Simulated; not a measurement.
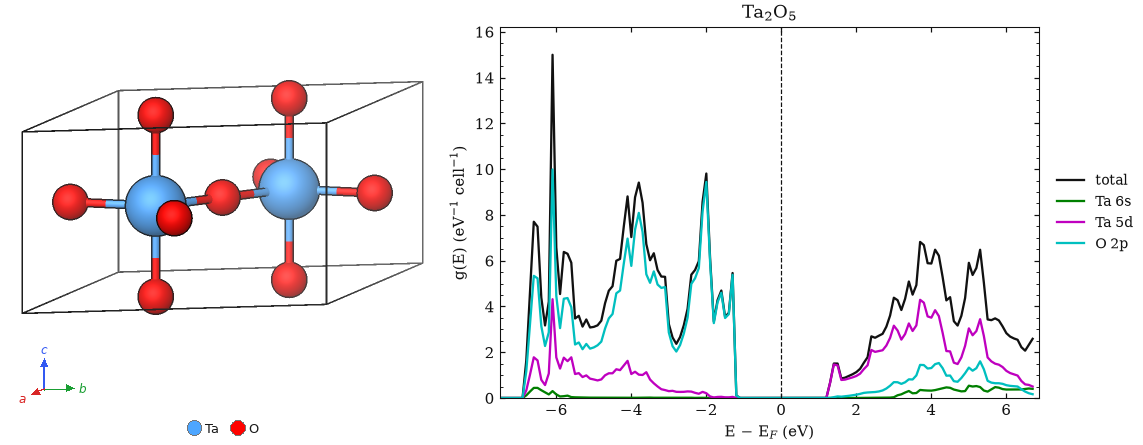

Density of states of Ta₂O₅, space group P6/mmm (No. 191), 7 atoms in the cell, beside the structure. Computed with an electronic-structure code: DFT PBE, scalar-relativistic, plane waves, PAW, no spin polarisation, 6×6×8 k mesh, 420 eV cutoff. Energies are counted from the Fermi level. The partial curves are projected on Löwdin-orthogonalised atomic shells.

There is a gap; over the k points computed it is 2.49 eV. By projected weight, the top eV of the valence band is O 2p almost alone; the bottom eV of the conduction band is Ta 5d almost alone. The gap is of charge-transfer type, from anion p to metal d states. The upper group of valence states starts about 5.6 eV under the valence-band top (which lies at −1.2 eV on this axis), with a gap beneath it; it holds about 30 electrons a cell. The tallest peak in the window is at −6.1 eV; by projected weight it is O 2p (70 %) and Ta 5d (25 %).

The structure is an invented one, so it need not be a known or stable phase. Spin-orbit coupling is left out, which matters for Ta.

Run time: the PBE single point behind this (7 atoms in its input) took 30 s of wall time on 4 threads of Arm Neoverse V1, with a peak memory of 0.74 GiB. The command was `dft run input.yaml --threads 4 --pin off --max-ram 8192MiB --backend cpu --events-out ev --progress --plain --runs-dir out`. The host was shared, and the program was a development build.
